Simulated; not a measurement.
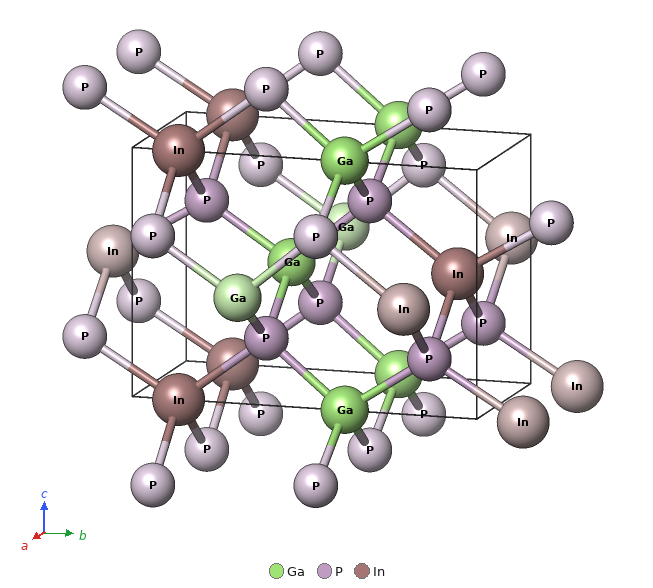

The image is a ball-and-stick drawing of a crystal, viewed slightly off an axis. One conventional unit cell is outlined, and atoms on its boundary appear in each equivalent place. Bonded neighbours in the next cells are drawn too, in fainter colours.

InGaP2, space group Pmn2_1 (No. 31), a = 4.005 Å, b = 8.050 Å, c = 5.674 Å, α = 90.00°, β = 90.00°, γ = 90.00°. Starting structure: a structure type filled with these elements by a generator (whether the compound takes this form wasn't checked). Earlier steps of the study, as a rule a relaxation of our own, may have changed the cell and positions, so they can lie some per cent off the listed ones. A calculation with the program used it as input.

This one geometry was computed with an electronic-structure code (DFT, plane waves, PAW) at five levels of theory: HSE06, PBE0, r2SCAN, PBE and PBE with spin-orbit coupling. It was relaxed beforehand with r2SCAN.

Question: Which level gives the highest pressure at this volume, and what does that say about its equilibrium volume?

Answer: Highest: PBE (2.0 GPa) and PBE with spin-orbit coupling (2.0 GPa), which points to the largest equilibrium volume. Lowest, with the smallest volume: HSE06 (0.2 GPa), PBE0 (0.0 GPa) and r2SCAN (0.0 GPa). Levels within 0.5 GPa of each other can't be told apart.

Question: How does the band gap change with the level of theory?

Answer: PBE with spin-orbit coupling: a gap of 0.98 eV, direct; PBE: a gap of 0.99 eV, direct; r2SCAN: a gap of 1.46 eV, direct; HSE06: a gap of 1.86 eV, direct; PBE0: a gap of 2.50 eV, direct.

Question: Collect the results in a table.

Answer:
| level | cutoff (eV) | k-mesh of the run's cell | gap (eV) | pressure (GPa) |
| --- | --- | --- | --- | --- |
| HSE06 | 420 | 4×2×4 | 1.86 | 0.2 |
| PBE0 | 420 | 4×2×4 | 2.50 | 0.0 |
| r2SCAN | 500 | 6×4×4 | 1.46 | 0.0 |
| PBE | 420 | 6×4×4 | 0.99 | 2.0 |
| PBE with spin-orbit coupling | 420 | 6×4×4 | 0.98 | 2.0 |

Gaps are taken on the k-mesh, the band path or extra points of each run.

Run times: 5 timed runs behind this (inputs of 8 atoms) took 19 s to 2.7 min of wall time each (median 76 s), on 4 threads of Arm Neoverse V1. For example: r2SCAN single point, 19 s; PBE band structure, 24 s; PBE0 single point, 2.7 min; HSE06 single point, 2.7 min. Launch command: `dft run input.yaml --threads 4 --pin off --max-ram 6451MiB --backend cpu --events-out ev --progress --plain --runs-dir out`. The times give a sense of scale, and aren't a controlled comparison. The hosts were shared with other jobs. The program was a development build.
